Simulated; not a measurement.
System: wurtzite MgO, space group P6_3mc, 4 atoms in the cell, relaxed with r2SCAN; unstrained, a = 3.288 Å, c = 5.034 Å (hexagonal axes). The cell is strained along z with the other two lengths held, and the atoms are relaxed again with r2SCAN. Points keep the names and reduced coordinates of the unstrained primitive cell. Computed with an electronic-structure code: r2SCAN, built-in PAW set, no spin polarisation, no spin-orbit coupling, 12×12×6 k mesh, 500 eV cutoff.

At 0 % the lowest conduction levels at the points plotted lie 4.22 eV (Γ), 6.73 eV (A), 8.17 eV (L) and 8.60 eV (M) above the valence top at Γ.

How does each level move from −2 % to +4.47 %?

Γ falls by 0.13 eV, A falls by 0.29 eV, L falls by 0.11 eV and M goes from 8.56 through a maximum of 8.63 eV near +4 % to 8.60 eV. Straight lines through the points have slopes of −20 at Γ, −45 at A and −17 at L (meV for each 1 % of strain). No slope is given for M, where the curve bends too much. The lowest is the one at Γ, over the whole range, so among these points the gap stays direct.

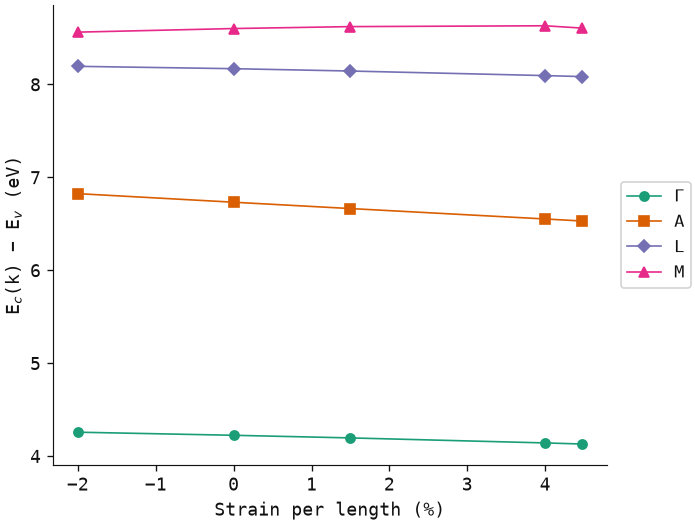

Lowest conduction level at each named k point, counted from the valence-band top at Γ. The names follow the standardised cell of this lattice; in reduced coordinates of the cell that was run, A is (0, 0, 0.5), L is (0.5, 0, 0.5) and M is (0.5, 0, 0).

```
 strain  Γ (eV)  A (eV)  L (eV)  M (eV)
   −2 %    4.26    6.82    8.19    8.56
    0 %    4.22    6.73    8.17    8.60
 +1.5 %    4.19    6.66    8.14    8.62
   +4 %    4.14    6.55    8.09    8.63
+4.47 %    4.13    6.53    8.08    8.60
```

The PAW data sets were made with another functional. LDA, GGA and most meta-GGA functionals understate gaps. The usual form of MgO is rocksalt.

Timing: 5 timed runs behind this (r2SCAN single point; inputs of 4 atoms) took 4.8 to 19 s of wall time each (median 5.2 s), on 2 to 4 threads of Arm Neoverse V1 (where recorded). Launch command of the longest: `dft run input.yaml --threads 2 --pin off --max-ram 2211MiB --backend cpu --events-out ev --progress --plain --runs-dir out`. Some hosts were shared, and the program was a development build.
